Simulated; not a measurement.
```cif
data_structure
_symmetry_space_group_name_H-M 'P 1'
_symmetry_Int_Tables_number 1
_cell_length_a 2.6249
_cell_length_b 5.3666
_cell_length_c 8.8529
_cell_angle_alpha 90.000
_cell_angle_beta 89.987
_cell_angle_gamma 90.000
_cell_volume 124.71
loop_
_atom_site_label
_atom_site_type_symbol
_atom_site_fract_x
_atom_site_fract_y
_atom_site_fract_z
_atom_site_occupancy
Mo1 Mo 0.25000 0.25000 0.75000 1
Mo2 Mo 0.75000 0.75000 0.75000 1
Mo3 Mo 0.25000 0.75000 0.25000 1
Mo4 Mo 0.75000 0.25000 0.25000 1
Mo5 Mo 0.00000 0.00010 0.50000 1
Mo6 Mo 0.50000 0.50010 0.50000 1
Mo7 Mo 0.00000 0.50010 0.00000 1
Mo8 Mo 0.50000 0.00010 0.00000 1
```

Space group Fddd (the run itself found C2/c); set up as Mo, beta-Sn type; a generated structure, not necessarily the stable one; a base cell at its own volume; computed without spin polarisation.

These are results of DFT, PBEsol, plane waves (420 eV) with PAW, scalar-relativistic, not measurements.

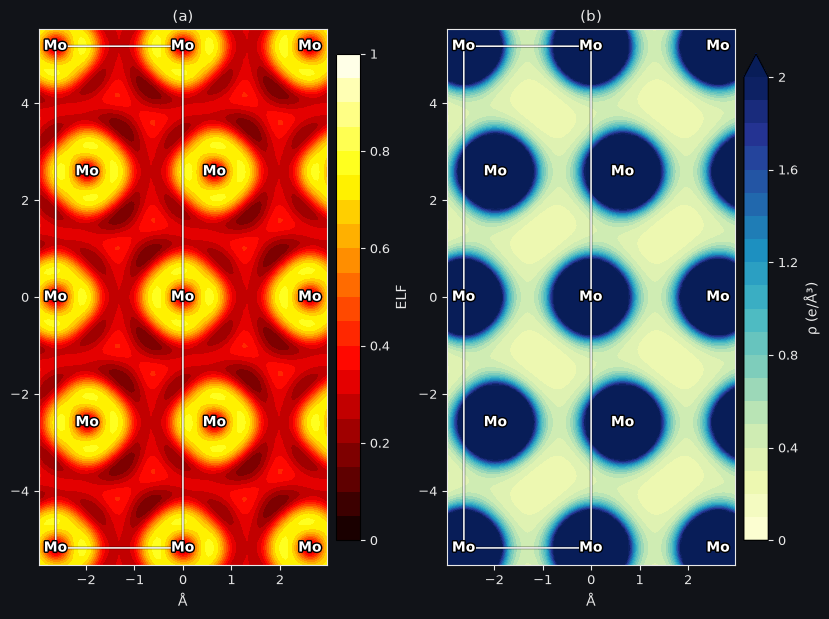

Mo. (a) ELF; (b) valence charge density (pseudo) on the (011) plane of the conventional cell.

The density is the valence pseudo-density of a PAW calculation; it isn't the true density close to the nuclei.

Read the bonding off the picture.

Answer.
- The section cuts through Mo sites.
- Mo–Mo (2.62 Å): ρ is about 0.45 e/Å³ halfway; the ELF is about 0.30 at the midpoint (no localised pair shows between them).
- Mo–Mo (2.67 Å): ρ at the midpoint is about 0.42 e/Å³; the ELF is about 0.30 at the midpoint.
- Between the atoms the lowest density in this plane is 0.23 e/Å³.
- The features right at Mo lie inside the PAW spheres, where the map follows smoothed inner orbitals and isn't to be read closely.

Cost: the PBEsol equation of state behind this (2 atoms in its input) needed 11 s of wall time on 2 threads of Intel Xeon Platinum 8259CL (Skylake/Cascade Lake). The host was shared, so the time is rough. The program was a development build.
